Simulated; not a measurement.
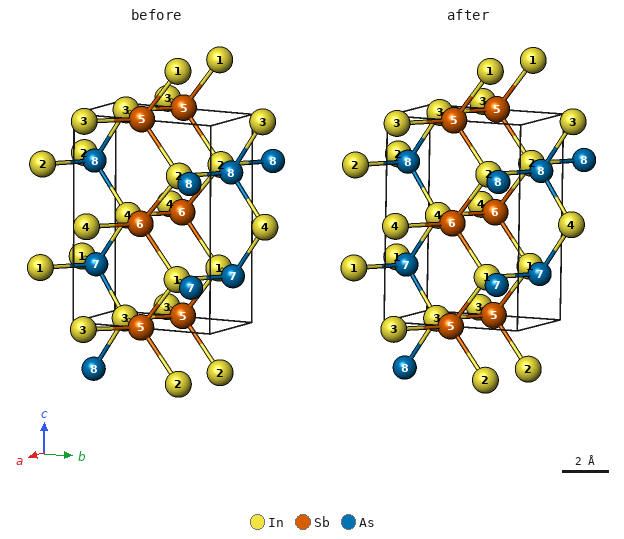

The structure of solid In$_{2}$SbAs (a generated structure, set up in P1) (coarse preliminary run) before (left) and after (right) a relaxation, at one scale.

Style: ball-and-stick. Shown: the cell of the calculation, slightly off an axis.

These are results of DFT PBE, scalar-relativistic, plane waves, PAW, not measurements.

The input:
```yaml
crystal:
  lattice:
    - [-0.0234466276, 4.4930423324, 0.0339479986]
    - [-0.0927204266, 0.0480639973, 6.5892546228]
    - [9.1656041647, -0.0468932553, -0.1309784075]
  atoms:
    - { symbol: In, position: [-0.0249579419, 0.750681329, 0.2461020555] }
    - { symbol: In, position: [0.0051117478, 0.7726216014, 0.7459735001] }
    - { symbol: In, position: [0.5039616831, 0.2281848499, 0.0050586925] }
    - { symbol: In, position: [0.491997148, 0.2441248584, 0.4989454811] }
    - { symbol: Sb, position: [0.0051971688, 0.4976023318, 0.0035196212] }
    - { symbol: Sb, position: [0.0049490726, 0.4901695721, 0.5004975574] }
    - { symbol: As, position: [0.5071258106, 0.0160633794, 0.2512728581] }
    - { symbol: As, position: [0.506615311, 0.000552078, 0.7486302341] }
basis:
  ecutwfc: 420
kpoints:
  mp_grid: { grid: [6, 4, 4] }
hamiltonian:
  xc: pbe
scf:
  occupations: { method: gaussian, width: 0.2 }
  lower_state_search: "off"
output:
  forces: true
  stress: true
  eigenvalues: true
relax:
  adjacent_minimum: "off"
  f_tol: 0.025
  max_steps: 60
  cell: { stress_tol: 0.25 }
```

Command:
```bash
dft run input.yaml --threads 1 --pin off --max-ram 3072MiB --backend cpu --events-out ev --progress --plain --runs-dir out
```

Summarise the run.

Answer. In1 moves most relative to the cell: 0.15 Å roughly along [3 2 1]. Largest moves by element: In 0.15 Å, As 0.11 Å, Sb 0.07 Å. Cell: a 4.493 → 4.533 Å (+0.9 %), b 6.590 → 6.401 Å (−2.9 %), c 9.167 → 9.077 Å (−1.0 %), α 91.6° → 89.9°, β 90.6° → 90.0°, γ 89.1° → 90.0°. Volume −2.9 %. Some distances before and after: In1–As7 2.982 → 2.716 Å, In2–Sb5 3.017 → 2.838 Å, In4–Sb6 2.704 → 2.838 Å, In4–As8 2.832 → 2.716 Å. Bond angles that change, for instance: In1–As7–In1 104.0° → 113.2°, As7–In1–As7 104.0° → 113.2°, Sb5–In1–As7 115.3° → 109.4°. Within 0.06 Å the space group is P1 at the start and P-4m2 at the end; at a tighter tolerance it can be lower. After 3 accepted moves (4 points after the start) the energy has fallen by 41.3 meV per atom. The largest force component goes from 0.87 to 0.0043 eV/Å. Pressure: −0.60 GPa at the start and 0.08 GPa at the end. The SCF was repeated once at an unchanged geometry on a basis and grid sized afresh for the cell, which shifted the energy by 0.2 meV per atom at most. Cost: 7.9 min on 1 thread of Arm Neoverse V2, on a shared host, peak memory 0.92 GiB.
